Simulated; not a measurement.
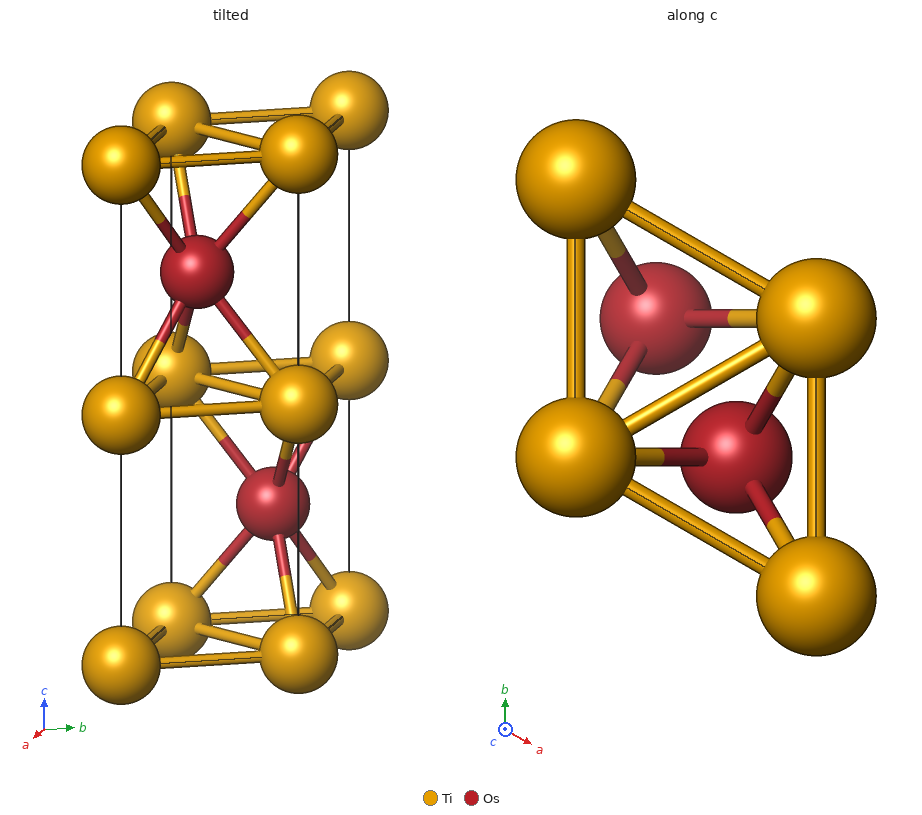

Ball-and-stick drawing of the structure, looking slightly off an axis and along the c axis. Atoms at the boundary of the conventional unit cell (the box) are drawn once for each face, edge or corner they touch. Cell: a = 2.92 Å, b = 2.92 Å, c = 8.26 Å, α = 90.00°, β = 90.00°, γ = 120.00°.

Origin of the cell: a structure type filled with these elements by a generator (whether the compound takes this form wasn't checked). Earlier steps of the study, as a rule a relaxation of our own, may have changed the cell and positions, so they can lie some per cent off the listed ones. It was the input of a calculation with the program.

> Explain the picture.

The structure is one of TiOs. Space group P6_3/mmc (No. 194), lattice primitive hexagonal. Its structure type: nickel arsenide (NiAs) type. It has 4 atoms to the cell (2 Ti, 2 Os). Around each Ti lie six Ti and six Os in a distorted cuboctahedral arrangement (about 2.9 Å to Ti, 2.7 Å to Os). The coordination shell of Os holds six Ti and six Os in a distorted anticuboctahedral arrangement (about 2.7 Å to Ti, 2.9 Å to Os). The bonds build a three-dimensional framework.

The calculation used DFT PBE, scalar-relativistic, plane waves, PAW, with a cutoff energy of 420 eV, an 18×18×6 k-point grid, Gaussian smearing of 0.1 eV, no spin polarisation.

> Does it come out as a metal, or with a gap?

No gap: in this calculation bands cross the Fermi level.

> List the Bader charges.

Ti +1.19 e; Os -1.19 e.

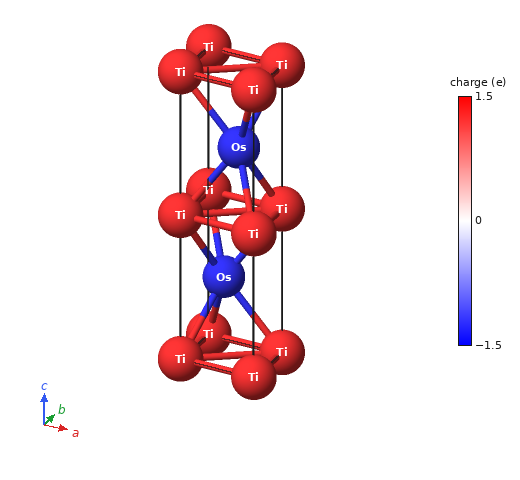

The atoms coloured by those charges. The run's cell of 4 atoms is drawn.

> Is this the optimised geometry for these settings?

Yes. All forces vanish to within 0.01 eV/Å. The pressure is 0.0 GPa, close to zero.

Run time: the PBE single point behind this (4 atoms in its input) needed 28 s on one thread of AMD EPYC 9R45 (Zen 5), with a peak memory of 0.67 GiB. Command: `dft run input.yaml --threads 1 --pin off --max-ram 2560MiB --backend cpu --events-out ev --progress --plain --runs-dir out`. The host was shared, and the program was a development build.
